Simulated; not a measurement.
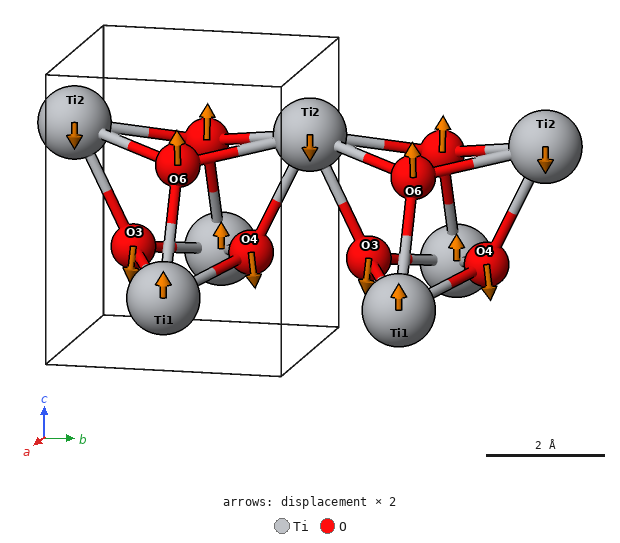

A relaxation of crystalline TiO₂ (built on the random type) (coarse preliminary run). The starting structure is drawn; orange arrows show the displacements (the part carried along by the change of the cell is left out), 2 times their true length.

A ball-and-stick model of the cell of the calculation, repeated 1 × 2 × 1 with one cell outlined, seen slightly off an axis.

Case: random cell with space group P-4m2 (No. 115).

Computed with an electronic-structure code, DFT PBE, scalar-relativistic, plane waves, PAW.

The input:
```yaml
crystal:
  lattice:
    - [4.1298114012, 0.0, 0.0]
    - [0.0, 4.1298114012, 0.0]
    - [0.0, 0.0, 5.045217037]
  atoms:
    - { symbol: Ti, position: [0.0, 0.5, 0.25], spin: 1.0 }
    - { symbol: Ti, position: [0.5, 0.0, 0.75], spin: 1.0 }
    - { symbol: O, position: [0.5, 0.25, 0.3333333333] }
    - { symbol: O, position: [0.5, 0.75, 0.3333333333] }
    - { symbol: O, position: [0.25, 0.5, 0.6666666667] }
    - { symbol: O, position: [0.75, 0.5, 0.6666666667] }
basis:
  ecutwfc: 420
kpoints:
  mp_grid: { grid: [4, 4, 4] }
hamiltonian:
  xc: pbe
scf:
  occupations: { method: gaussian, width: 0.1 }
  lower_state_search: "off"
output:
  forces: true
  stress: true
  eigenvalues: true
  populations: true
magnetization:
  spin_polarized: true
relax:
  adjacent_minimum: "off"
  f_tol: 0.04
  max_steps: 70
  cell: { stress_tol: 0.4 }
```

Run as
```bash
dft run input.yaml --threads 1 --pin off --max-ram 2560MiB --backend cpu --events-out ev --progress --plain --runs-dir out
```

What did the optimiser do to the structure, and how much energy did it gain?

Answer. The largest moves relative to the cell, 0.32 Å, are those of O3, O4, O5 and O6. O4 goes roughly along −c. Largest moves by element: O 0.32 Å, Ti 0.24 Å. The drawn cell changes as follows: a = b 4.130 → 3.971 Å (−3.8 %), c 5.045 → 3.922 Å (−22.3 %); the volume changes by −28.1 %. Some distances before and after: Ti1–O5 3.119 → 2.406 Å, Ti1–Ti2 3.859 → 3.173 Å, Ti1–O5 (another image) 2.342 → 1.963 Å, Ti1–O3 2.347 → 2.249 Å. New near contacts form: Ti1–O5 (3.12 → 2.41 Å), Ti1–O6 (3.12 → 2.41 Å), Ti2–O3 (3.12 → 2.41 Å), Ti2–O4 (3.12 → 2.41 Å). Bond angles that change, for instance: O3–Ti1–O5 103.1° → 121.5°, O3–Ti1–O6 56.7° → 70.2°, Ti1–O3–Ti2 110.8° → 97.5°. The space group stays P-4m2 (No. 115). The energy falls by 1017 meV per atom in 11 accepted moves (13 points after the start). Largest force component: 3.3 eV/Å at the start, 0.014 eV/Å at the end. The pressure goes from −19.56 to −0.05 GPa. At 2 points the geometry stayed and the basis and grid were re-selected for the new cell (energy shift of 3.8 meV per atom at most each time).

Limits of the set-up: the k-point mesh may be coarse for a cell with partly filled bands.

Timing: the PBE cell relaxation behind this (6 atoms in its input) took 92 s of wall time on one thread of Intel Xeon 6975P-C (Granite Rapids), with a peak memory of 0.4 GiB. The host was shared, so the time is rough. The program was a development build.
